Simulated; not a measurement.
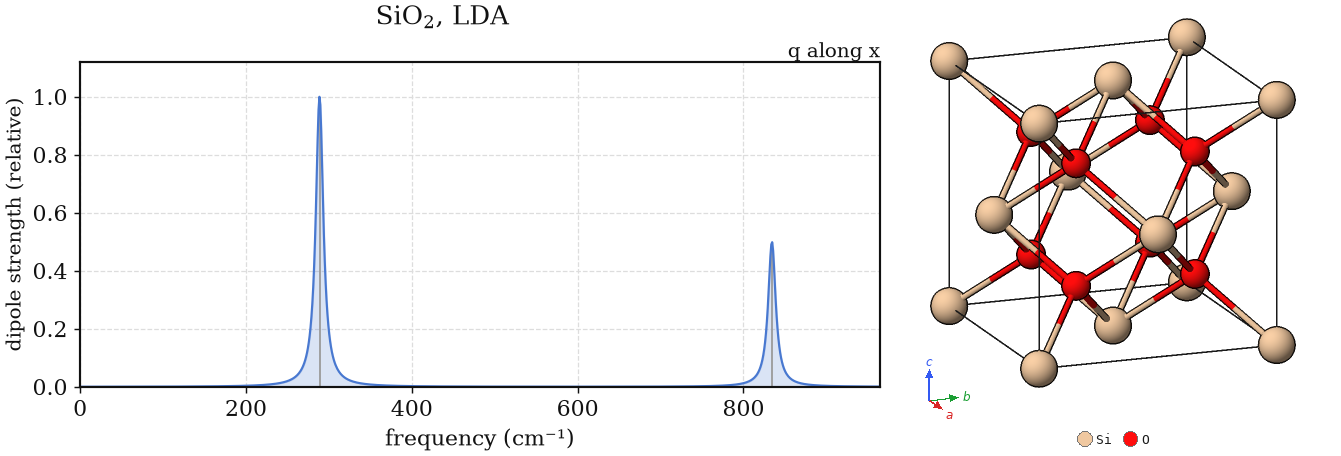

The figure shows the polar optical modes, transverse and longitudinal, approaching the zone centre along x for SiO₂, space group Fm-3m (No. 225) (cell built by us, not taken from a database). Lines are broadened by Lorentzians of 11 cm⁻¹ full width; the spectrum is scaled to its strongest line. The conventional cell is drawn beside the plot.

Starting cell:
```cif
data_structure
_symmetry_space_group_name_H-M 'P 1'
_symmetry_Int_Tables_number 1
_cell_length_a 3.1876
_cell_length_b 3.1876
_cell_length_c 3.1876
_cell_angle_alpha 60.000
_cell_angle_beta 60.000
_cell_angle_gamma 60.000
_cell_volume 22.90
loop_
_atom_site_label
_atom_site_type_symbol
_atom_site_fract_x
_atom_site_fract_y
_atom_site_fract_z
_atom_site_occupancy
Si1 Si 0.00000 0.00000 0.00000 1
O1 O 0.25000 0.25000 0.25000 1
O2 O 0.75000 0.75000 0.75000 1
```

How it was computed, with an electronic-structure code: optical phonons of an insulator on the approach to the zone centre along x, y and z with the field of polar modes, imaginary frequencies are negative; plane waves with PAW datasets. Level: LDA, no spin polarisation.

wave cutoff 420 eV; k mesh 10×10×10; occupations fixed; pressure 0 GPa.

Which of the stronger lines are transverse and which longitudinal?

Answer. The transverse (TO, twofold) lines lie at 288.7 and the longitudinal (LO) ones at 834.3 cm⁻¹, the same along x, y and z by the cubic symmetry.

Run time: the LDA phonon run behind this took 1.7 min of wall time on one thread (processor not recorded). Command: `dft run input.yaml --threads 1 --pin off --max-ram 1228MiB --backend cpu --events-out ev --progress --plain --runs-dir out`. The program was a development build.
